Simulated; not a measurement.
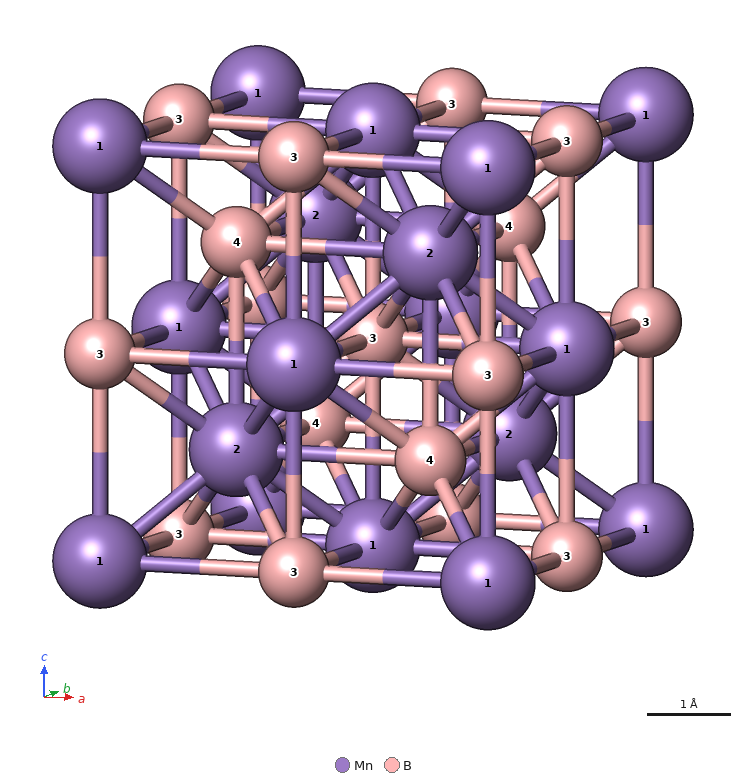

*The structure as given in the input (ball-and-stick view of the cell 4 times as large as that of the calculation, set on its symmetry axes, seen slightly off an axis; atoms are numbered from 1 in the order of the input).*

MnB: geometry relaxation (part 1 of 2)

- system: MnB (Fd-3m, 4 atoms in the cell)
- method: DFT, PBE, plane waves, PAW, spin-polarised

The structure was made by swapping elements on the sites of another compound; it need not be a known phase. Some settings of this run were made unusual or wrong on purpose. Figures and captions count atoms from 1; the log counts them from 0 in places.

## Output
```
The last accepted step is kept in [file] (removed where the run ends without a failure and the disk answers)
Engine: dft, x86_64-unknown-linux-gnu
Pseudopotentials: kind: paw
Pseudopotential: Mn, paw, valence charge 15, recommended cutoff 420 eV (normal), Mn.paw
Pseudopotential: B, paw, valence charge 3, recommended cutoff 420 eV (normal), B.paw
Functional definition: PBE
  parameter kappa = 0.804
  parameter beta = 0.06672455060314922
  exchange = pbe_x(kappa = kappa, mu = beta*pi^2/3)
  correlation = pbe_c(beta = beta)
Crystal: 4 atoms, lattice volume = 33.028 Å³
Basis set: ecut = 420 eV, 645 PW (Γ), exchange–correlation on 50×50×50 points (8 copies of the dense FFT grid, shifted against one another)
Bands: 23, of which v1, the nominal top of the filled ones, is band 18 counted from 1 (17 counted from 0)
Symmetry: 48 space group operations
Space group: Fd-3m (ITA 227), of the structure as read, at distance tolerance 3.2e-5 Å
Magnetic group: BNS 227.128 (UNI 1630), of the structure as read, at distance tolerance 3.2e-5 Å
k-points: 145 of 4096
Non-local potential: Mn, projectors of the file, l = 0: 3, l = 1: 2, l = 2: 3, l = 3: 1
Non-local potential: B, projectors of the file, l = 0: 2, l = 1: 2, l = 2: 1
PAW form: soft (Blöchl's): semilocal exchange-correlation on the pseudo side does not see the compensation charge
PAW one-centre angular grid: Mn, 590 points (default); XC on 64 Gauss nodes
PAW one-centre angular grid: B, 110 points (default); XC on 64 Gauss nodes
Initial density: superposition of atomic densities (chi_scale 0.1, normalization cell)
Starting moments: Σ|m| = 0.56 μB on 2 of 4 sites
Initial wavefunctions: pseudopotential atomic-orbital guess
Functional: x = pbe(κ = 0.804, μ = 0.2195149727645171), c = pbe(β = 0.06672455060314922)
SCF iter   1: F=—  HF=-8105.690061 eV  |F-HF|=—  |Δ(HF+E_count)|=         —  Δρ=6.76e-2 (↑6.76e-2 ↓6.16e-2)  dr2=4.31e0  dr2_m=8.35e-3  M=0.426 μB ∫|m|=0.433 μB  β_m=0.30  ethr=3.10e-3  ⟨swp⟩=4.2  Hψ=24274  notcnv=0
Mixer restart at iter 1: flushing history
preconditioner: auto → Kerker (q_TF=auto, 2.768 Å⁻¹)  [metal: Δε(μ)=0.006 eV  Ē_g=6.800 eV  σ=0.100 eV  W_gap=0.03  n_scr=14 (ndim 8)  ℏωp=28.9 eV  f_vac=0.000  D(μ)=2.94/eV (n_scr^D=26)]
spin=Collinear: Kerker preconditioning applied to the charge; magnetization (m = ρ↑ − ρ↓) channel mixes plain (no charge-response kernel on spin).
SCF iter   2: F=—  HF=-8103.644757 eV  |F-HF|=—  |Δ(HF+E_count)|=    2.05e0  Δρ=1.91e-2 (↑1.68e-2 ↓1.91e-2)  dr2=1.67e-1  dr2_m=2.21e-3  M=0.453 μB ∫|m|=0.459 μB  β_m=0.32  ethr=3.10e-3  ⟨swp⟩=3.1  Hψ=13672  notcnv=0  defer=115
SCF iter   3: F=—  HF=-8105.126172 eV  |F-HF|=—  |Δ(HF+E_count)|=         —  Δρ=1.94e-2 (↑1.21e-2 ↓1.94e-2)  dr2=2.26e-1  dr2_m=1.53e-2  M=0.311 μB ∫|m|=0.319 μB  β_m=0.32  ethr=4.63e-4  ⟨swp⟩=2.0  Hψ=7899  notcnv=0  defer=115
Mixer restart at iter 3: flushing history
SCF iter   4: F=—  HF=-8106.274067 eV  |F-HF|=—  |Δ(HF+E_count)|=    1.15e0  Δρ=1.61e-2 (↑1.03e-2 ↓1.61e-2)  dr2=2.52e-1  dr2_m=6.22e-3  M=0.320 μB ∫|m|=0.327 μB  β_m=0.66  ethr=4.63e-4  ⟨swp⟩=2.0  Hψ=9689  notcnv=0  defer=111
SCF iter   5: F=—  HF=-8107.503107 eV  |F-HF|=—  |Δ(HF+E_count)|=    1.23e0  Δρ=9.20e-3 (↑6.72e-3 ↓9.20e-3)  dr2=1.47e-1  dr2_m=1.38e-3  M=0.304 μB ∫|m|=0.310 μB  β_m=0.83  ethr=4.63e-4  ⟨swp⟩=2.9  Hψ=11788  notcnv=0  defer=107
SCF iter   6: F=—  HF=-8107.662455 eV  |F-HF|=—  |Δ(HF+E_count)|=   1.59e-1  Δρ=5.74e-3 (↑5.10e-3 ↓5.74e-3)  dr2=4.88e-2  dr2_m=3.33e-5  M=0.270 μB ∫|m|=0.275 μB  β_m=0.75  ethr=4.07e-4  ⟨swp⟩=2.0  Hψ=10333  notcnv=0  defer=127
SCF iter   7: F=—  HF=-8107.645299 eV  |F-HF|=—  |Δ(HF+E_count)|=   1.72e-2  Δρ=5.31e-3 (↑5.31e-3 ↓4.03e-3)  dr2=2.56e-2  dr2_m=1.40e-4  M=0.236 μB ∫|m|=0.241 μB  β_m=0.84  ethr=1.36e-4  ⟨swp⟩=2.0  Hψ=11093  notcnv=0  defer=130
SCF iter   8: F=—  HF=-8107.657150 eV  |F-HF|=—  |Δ(HF+E_count)|=   1.19e-2  Δρ=3.61e-3 (↑3.61e-3 ↓2.35e-3)  dr2=1.11e-2  dr2_m=1.38e-4  M=0.237 μB ∫|m|=0.241 μB  β_m=0.92  ethr=7.10e-5  ⟨swp⟩=2.0  Hψ=9413  notcnv=0  defer=127
SCF iter   9: F=—  HF=-8107.658417 eV  |F-HF|=—  |Δ(HF+E_count)|=   1.27e-3  Δρ=1.59e-3 (↑1.59e-3 ↓5.41e-4)  dr2=1.47e-3  dr2_m=1.07e-4  M=0.231 μB ∫|m|=0.235 μB  β_m=0.96  ethr=3.09e-5  ⟨swp⟩=2.0  Hψ=8562  notcnv=0  defer=128
SCF iter  10: F=—  HF=-8107.658463 eV  |F-HF|=—  |Δ(HF+E_count)|=   4.56e-5  Δρ=1.17e-3 (↑1.17e-3 ↓3.00e-4)  dr2=3.76e-4  dr2_m=1.42e-4  M=0.218 μB ∫|m|=0.222 μB  β_m=0.54  ethr=4.10e-6  ⟨swp⟩=1.7  Hψ=7486  notcnv=0  defer=128
SCF iter  11: F=-8107.658406 eV  HF=-8107.658485 eV  |F-HF|=7.88e-5  |Δ(HF+E_count)|=   2.22e-5  Δρ=7.49e-4 (↑7.49e-4 ↓2.89e-4)  dr2=1.00e-4  dr2_m=7.70e-5  M=0.184 μB ∫|m|=0.187 μB  β_m=0.33  ethr=1.05e-6  ⟨swp⟩=1.5  Hψ=7754  notcnv=0  defer=128
SCF iter  12: F=-8107.658499 eV  HF=-8107.658505 eV  |F-HF|=5.55e-6  |Δ(HF+E_count)|=   1.96e-5  Δρ=4.04e-4 (↑3.81e-4 ↓4.04e-4)  dr2=5.65e-7  dr2_m=4.63e-5  M=0.152 μB ∫|m|=0.154 μB  β_m=0.30  ethr=2.79e-7  ⟨swp⟩=2.1  Hψ=9599  notcnv=0  defer=128
SCF iter  13: F=-8107.658519 eV  HF=-8107.658523 eV  |F-HF|=4.24e-6  |Δ(HF+E_count)|=   1.85e-5  Δρ=2.97e-4 (↑2.97e-4 ↓2.63e-4)  dr2=1.69e-6  dr2_m=2.34e-5  M=0.116 μB ∫|m|=0.119 μB  β_m=0.86  ethr=1.57e-9  ⟨swp⟩=3.0  Hψ=14752  notcnv=0  defer=128
SCF iter  14: F=-8107.658545 eV  HF=-8107.658545 eV  |F-HF|=1.84e-7  |Δ(HF+E_count)|=   2.15e-5  Δρ=1.09e-4 (↑8.56e-5 ↓1.09e-4)  dr2=3.84e-7  dr2_m=2.83e-6  M=0.041 μB ∫|m|=0.042 μB  β_m=0.93  ethr=1.57e-9  ⟨swp⟩=3.6  Hψ=16918  notcnv=0  defer=128
SCF iter  15: F=-8107.658548 eV  HF=-8107.658548 eV  |F-HF|=5.23e-7  |Δ(HF+E_count)|=   3.16e-6  Δρ=4.23e-5 (↑1.48e-5 ↓4.23e-5)  dr2=1.16e-6  dr2_m=7.12e-8  M=0.008 μB ∫|m|=0.008 μB  β_m=0.94  ethr=1.07e-9  ⟨swp⟩=3.0  Hψ=14863  notcnv=0  defer=128
SCF iter  16: F=-8107.658548 eV  HF=-8107.658548 eV  |F-HF|=3.71e-8  |Δ(HF+E_count)|=   3.56e-7  Δρ=8.91e-6 (↑3.18e-6 ↓8.91e-6)  dr2=4.44e-8  dr2_m=3.38e-9  M=0.002 μB ∫|m|=0.002 μB  β_m=0.90  ethr=1.07e-9  ⟨swp⟩=2.2  Hψ=11799  notcnv=0  defer=128
SCF iter  17: F=-8107.658548 eV  HF=-8107.658548 eV  |F-HF|=1.65e-9  |Δ(HF+E_count)|=  1.13e-10  Δρ=2.01e-6 (↑2.01e-6 ↓8.06e-7)  dr2=2.62e-9  dr2_m=1.59e-10  M=0.000 μB ∫|m|=0.000 μB  β_m=0.77  ethr=1.23e-10  ⟨swp⟩=2.5  Hψ=11830  notcnv=0  defer=128
SCF iter  18: F=-8107.658548 eV  HF=-8107.658548 eV  |F-HF|=1.09e-10  |Δ(HF+E_count)|=  4.58e-10  Δρ=4.57e-7 (↑4.57e-7 ↓1.37e-7)  dr2=1.24e-10  dr2_m=1.39e-11  M=0.000 μB ∫|m|=0.000 μB  ethr=7.28e-12  ⟨swp⟩=3.4  Hψ=20850  notcnv=0
at 1 of the mixer's solves, the last at iteration 10, it left a direction of its history that read negative out of its fit and stepped the other way along it
WARN: the starting moments were not kept: the SCF closed with an absolute magnetisation of 3.0e-4 μB, where they sum to 0.56 μB in size (2 sites). That is at most 0.1 of that sum. Measured as dr2_m measures the in/out step, that magnetisation stands 6.3e-8 eV from none, at or under the dr2_threshold of 1.0e-7 eV: it is no larger than a step whose dr2_m would equal this threshold. The system may hold no moment; this SCF shows only that its start led to no more than that. To try another start: raise the starting moments (crystal.atoms[].spin, magnetization.per_species, magnetization.initial_magnetization, or on a non-collinear deck that types none of these the spinor_matrix: blocks that start its atoms; where the total moment is fixed, keep their sum and leave initial_magnetization as it is; typed ones take the place of any that the run laid by itself, positive ones on a crystal's lanthanoids without a Hubbard term where scf.initial_density.shell_occupations: [] is typed) or, if the notice of its spin-set hold's release reads "site moments contracting" or "site moments show no strong build", lengthen the hold (scf.mixing.spin_hold: { on: { confirm: 4 } }). Each may lead to a state that holds a moment. A second SCF, from the converged charge density, with the starting moments and any scf.initial_density.shell_occupations laid on it anew, would have followed, and was not run: the deck does not ask for one (magnetization.retry_lost_moments is false, the default). To let it run, set magnetization.retry_lost_moments: true and run the deck again, where that key's refused combinations let it; where memory then withholds it, that run's warning says so.
SCF 1 converged in 18 iterations: F = -8107.658548 eV  dr2 = 1.24e-10
  greatest PAW one-centre occupation: 1.000 electrons in one spin orbital (limit 2), on the Mn atom at site 1 (counted from 0), in its partial waves of l = 0
relax step   1: F+E_penalty+E_count = -8107.65854843 eV  Δ(F+E_penalty+E_count) = +0.000e0 eV  max|allowed force component| = 1.735e-17 eV/Å  Δτ_max = 0.0000 Å  P = -0.167 GPa  Ω = 33.028 Å³  (18 SCF iters, dr2 threshold 1.00e-7 eV, accepted)
Crystal: 4 atoms, lattice volume = 33.016 Å³
Initial density: handed on by an earlier stage of this run
Starting moments: Σ|m| = 0.56 μB on 2 of 4 sites; this step starts from the density that it was given
Initial wavefunctions: those handed on with the density
iter 1 solved again at ethr=1.39e-8 eV; its pass at ethr=3.10e-3 eV (dr2=5.01e-6 eV) is discarded
SCF iter   1: F=—  HF=-8107.658568 eV  |F-HF|=—  |Δ(HF+E_count)|=         —  Δρ=6.09e-5 (↑5.87e-5 ↓6.09e-5)  dr2=5.28e-6  dr2_m=3.51e-9  M=0.000 μB ∫|m|=0.000 μB  β_m=0.65  ethr=1.39e-8  ⟨swp⟩=2.1  Hψ=29971  notcnv=0
preconditioner: auto → none  [metal: Δε(μ)=0.001 eV  Ē_g=6.006 eV  σ=0.100 eV  W_gap=0.01  n_scr=8 (ndim 8)  ℏωp=28.9 eV  f_vac=0.000  D(μ)=4.25/eV (n_scr^D=58)]
SCF iter   2: F=—  HF=-8107.658565 eV  |F-HF|=—  |Δ(HF+E_count)|=   3.72e-6  Δρ=1.10e-4 (↑1.10e-4 ↓1.10e-4)  dr2=1.43e-5  dr2_m=5.58e-10  M=0.000 μB ∫|m|=0.000 μB  β_m=0.30  ethr=1.39e-8  ⟨swp⟩=2.2  Hψ=12115  notcnv=0
SCF iter   3: F=—  HF=-8107.658566 eV  |F-HF|=—  |Δ(HF+E_count)|=   1.37e-6  Δρ=1.04e-5 (↑1.04e-5 ↓9.03e-6)  dr2=4.77e-8  dr2_m=1.06e-9  M=0.000 μB ∫|m|=0.000 μB  β_m=0.47  ethr=1.39e-8  ⟨swp⟩=3.0  Hψ=13170  notcnv=0
SCF iter   4: F=—  HF=-8107.658568 eV  |F-HF|=—  |Δ(HF+E_count)|=   1.70e-6  Δρ=9.04e-6 (↑8.76e-6 ↓9.04e-6)  dr2=1.26e-7  dr2_m=2.14e-10  M=0.000 μB ∫|m|=0.000 μB  β_m=0.47  ethr=1.32e-10  ⟨swp⟩=2.0  Hψ=11427  notcnv=0
SCF iter   5: F=—  HF=-8107.658569 eV  |F-HF|=—  |Δ(HF+E_count)|=   9.63e-7  Δρ=5.42e-6 (↑4.73e-6 ↓5.42e-6)  dr2=3.76e-8  dr2_m=9.15e-11  M=0.000 μB ∫|m|=0.000 μB  β_m=0.73  ethr=1.32e-10  ⟨swp⟩=2.9  Hψ=12221  notcnv=0
SCF iter   6: F=—  HF=-8107.658569 eV  |F-HF|=—  |Δ(HF+E_count)|=   3.39e-7  Δρ=5.18e-6 (↑4.27e-6 ↓5.18e-6)  dr2=3.38e-8  dr2_m=8.32e-11  M=0.000 μB ∫|m|=0.000 μB  β_m=0.87  ethr=1.05e-10  ⟨swp⟩=2.0  Hψ=9612  notcnv=0
SCF iter   7: F=-8107.658569 eV  HF=-8107.658569 eV  |F-HF|=7.45e-9  |Δ(HF+E_count)|=   1.27e-7  Δρ=2.56e-6 (↑2.11e-6 ↓2.56e-6)  dr2=8.48e-9  dr2_m=1.83e-11  M=0.000 μB ∫|m|=0.000 μB  ethr=9.39e-11  ⟨swp⟩=2.1  Hψ=22234  notcnv=0
the starting moments were not kept: the SCF closed with an absolute magnetisation of 3.7e-4 μB, where they sum to 0.56 μB in size (2 sites). That is at most 0.1 of that sum.
SCF 2 converged in 7 iterations: F = -8107.658569 eV  dr2 = 8.48e-9
relax step   2: F+E_penalty+E_count = -8107.65856923 eV  Δ(F+E_penalty+E_count) = -2.081e-5 eV  max|allowed force component| = 6.014e-17 eV/Å  Δτ_max = 0.0000 Å  P = -0.066 GPa  Ω = 33.016 Å³  energy of the carried Pulay correction = +1.248e-5 eV  (7 SCF iters, dr2 threshold 7.01e-8 eV, accepted)
Crystal: 4 atoms, lattice volume = 33.009 Å³
iter 1 solved again at ethr=5.82e-9 eV; its pass at ethr=3.10e-3 eV (dr2=2.10e-6 eV) is discarded
```

Timing: the run behind this (4 atoms in its input) needed 57 s (wall time) on one thread of Intel Xeon Platinum 8488C (Sapphire Rapids), with a peak memory of 0.5 GiB. Command: `dft run input.yaml --threads 1 --pin off --max-ram 2560MiB --backend cpu --events-out ev --progress --plain --runs-dir out`. The host was shared, and the program was a development build.
